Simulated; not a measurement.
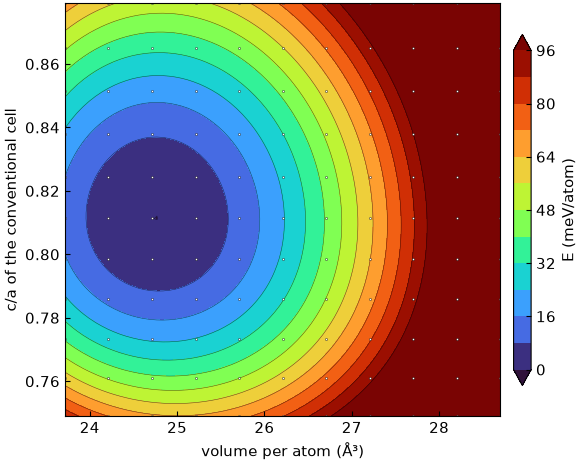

Energy landscape of Pa (I4/mmm, No. 139; 1 atom in the cell). 
- The energy is mapped over volume and the cell's shape.
- First axis: volume per atom. Second axis: c/a of the conventional cell.
- Nothing is relaxed (symmetry fixes all fractional coordinates).
- The scan uses an 11 × 11 grid.
- Points are written as (first, second).
- Energies are in meV/atom, from the lowest grid point.
- Open f shells are treated without U or spin-orbit coupling.
- Method: DFT PBE, scalar-relativistic, plane waves, PAW. Settings: cutoff 420 eV, k-mesh 20×20×20, gaussian smearing 0.15 eV, no spin polarisation.

Drawn: filled contours, dots at the grid points, one colour for all values above the top of the scale. Between grid points the surface is interpolated. 

### Where are the wells?

The lowest grid point is at (24.71 Å³, 0.811). It is the only kind of minimum in the scanned range. The highest grid point, (28.70 Å³, 0.879), lies 194 meV/atom above the lowest.

Grid values (meV/atom):

| c/a of the conventional cell ↓, volume per atom → | 23.71 | 24.21 | 24.71 | 25.21 | 25.71 | 26.21 | 26.71 | 27.21 | 27.70 | 28.20 | 28.70 |
| --- | --- | --- | --- | --- | --- | --- | --- | --- | --- | --- | --- |
| 0.879 | 68 | 57 | 53 | 54 | 61 | 73 | 90 | 111 | 135 | 163 | 194 |
| 0.865 | 49 | 38 | 34 | 36 | 43 | 56 | 73 | 94 | 119 | 147 | 179 |
| 0.851 | 34 | 23 | 19 | 21 | 29 | 42 | 59 | 81 | 106 | 134 | 166 |
| 0.838 | 23 | 12 | 9 | 11 | 19 | 32 | 49 | 71 | 96 | 125 | 156 |
| 0.825 | 16 | 6 | 2 | 5 | 13 | 26 | 43 | 65 | 90 | 118 | 150 |
| 0.811 | 14 | 4 | 0 | 2 | 10 | 23 | 41 | 62 | 87 | 116 | 147 |
| 0.798 | 17 | 6 | 2 | 5 | 13 | 25 | 42 | 64 | 89 | 117 | 148 |
| 0.786 | 25 | 14 | 10 | 12 | 19 | 32 | 48 | 69 | 94 | 122 | 153 |
| 0.773 | 39 | 28 | 23 | 24 | 31 | 43 | 59 | 79 | 103 | 131 | 161 |
| 0.761 | 59 | 47 | 42 | 42 | 48 | 59 | 74 | 94 | 117 | 144 | 173 |
| 0.749 | 85 | 72 | 65 | 65 | 70 | 80 | 94 | 113 | 135 | 161 | 190 |

The input of one point:

```yaml
crystal:
  lattice:
    - [-1.9673239788, 1.9673239788, 1.5962774548]
    - [1.9673239788, -1.9673239788, 1.5962774548]
    - [1.9673239788, 1.9673239788, -1.5962774548]
  atoms:
    - { symbol: Pa, position: [0.0, 0.0, 0.0] }
basis:
  ecutwfc: 420
kpoints:
  mp_grid: { grid: [20, 20, 20] }
hamiltonian:
  xc: pbe
scf:
  occupations: { method: gaussian, width: 0.15 }
output:
  forces: true
  stress: true
  eigenvalues: true
```

Each point was launched as `dft run input.yaml --threads 2 --pin off --max-ram 5120MiB --backend cpu --events-out ev --progress --plain --runs-dir out`. The whole map (121 points run) took 10 min on 2 threads of Arm Neoverse V2, on a shared host.
